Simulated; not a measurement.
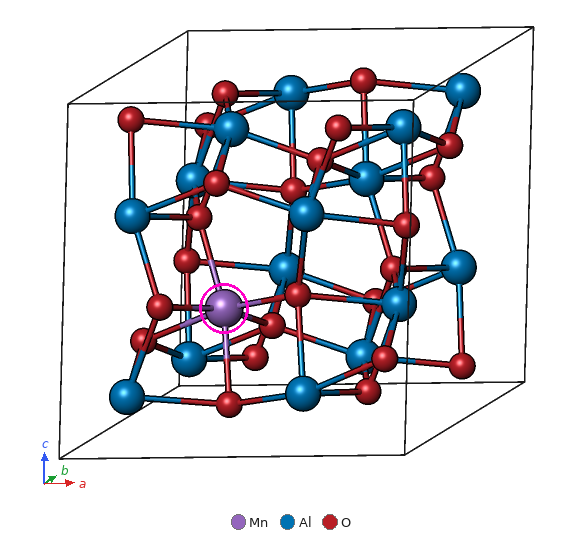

View slightly off an axis, drawn as a ball-and-stick model. The parallelepiped is the simulation cell.

The composition is MnAl$_{15}$O$_{24}$.

Describe the environment of the Al atoms.

Answer. Six O in a distorted octahedral arrangement. Some metal-metal contacts may not be counted.

Identify the circled atom and its coordination.

Answer. It is the only manganese atom in the cell, bonded to six O in a distorted octahedral arrangement.

Is the bonded network molecular, chain-like, layered or three-dimensional?

Answer. The bonds build a three-dimensional framework.

The model was built from a structure as deposited in the Crystallography Open Database, repeated into a supercell with a point defect put in. Earlier steps of the study may have refined or changed the cell and positions. The program was used for an electronic-structure calculation on it.

At this level of theory the cell isn't at rest (compressed, at 11 GPa), so its distances can differ from those at equilibrium, the more so the softer the solid.

The run behind this (40 atoms in its input) needed 1.7 min of wall time on 4 threads of Arm Neoverse V2, with a peak memory of 2.1 GiB. Launch command: `dft run input.yaml --threads 4 --pin off --max-ram 8192MiB --backend cpu --events-out ev --progress --plain --runs-dir out`. The host was shared with other jobs. The program was a development build.
